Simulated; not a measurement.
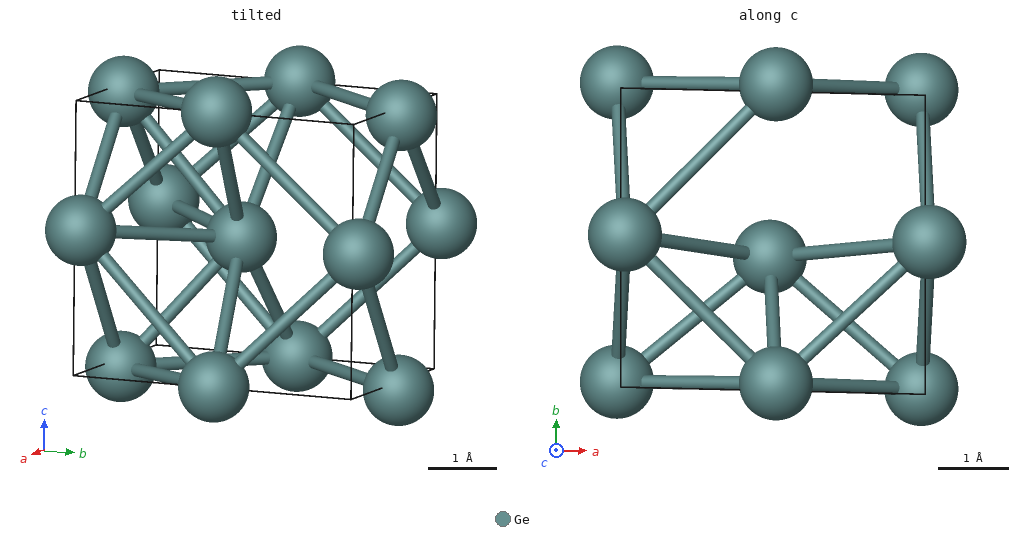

The figure gives a ball-and-stick picture of the atoms, viewed slightly off an axis and along the c axis. The frame is the unit cell; atoms at its boundary are shown with their periodic copies. Cell: a = 4.37 Å, b = 4.30 Å, c = 4.11 Å, α = 93.09°, β = 92.08°, γ = 91.25°.

Provenance: a generated cell, made by putting these elements into a known structure type (the compound may or may not exist in this form), with the atoms shaken; not relaxed. It went into a calculation with the program.

**In words:**

The element is germanium. The structure is triclinic, space group P1. It is a distorted form of a face-centred cubic structure, space group Fm-3m (No. 225) within 0.60 Å: face-centred cubic (Cu type). The cell holds four atoms.

Theory: DFT, PAW plane waves, PBEsol, spin-orbit. Numerical settings: 420 eV cutoff, a 4×4×5 sampling of the Brillouin zone, Fermi-Dirac smearing of 0.1 eV, no moments seeded, so the run stays non-magnetic, spinor wavefunctions.

**Does it come out as a metal, or with a gap?**

A metal: bands cross the Fermi level.

**Has the structure come to rest?**

No. The largest force is 0.42 eV/Å, on Ge. The pressure is -1.4 GPa. The stress isn't hydrostatic: its largest component is 2.2 GPa in size.

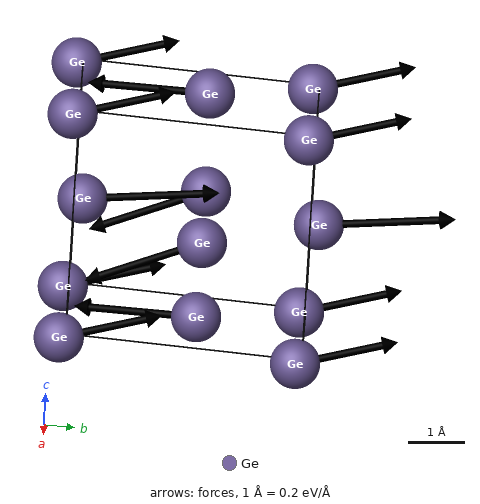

The forces as arrows. The run's cell of 4 atoms is drawn, so axes and origin can differ from the first picture.

The run behind this (4 atoms in its input) took 79 s on 2 threads (processor not recorded). The program was a development build.
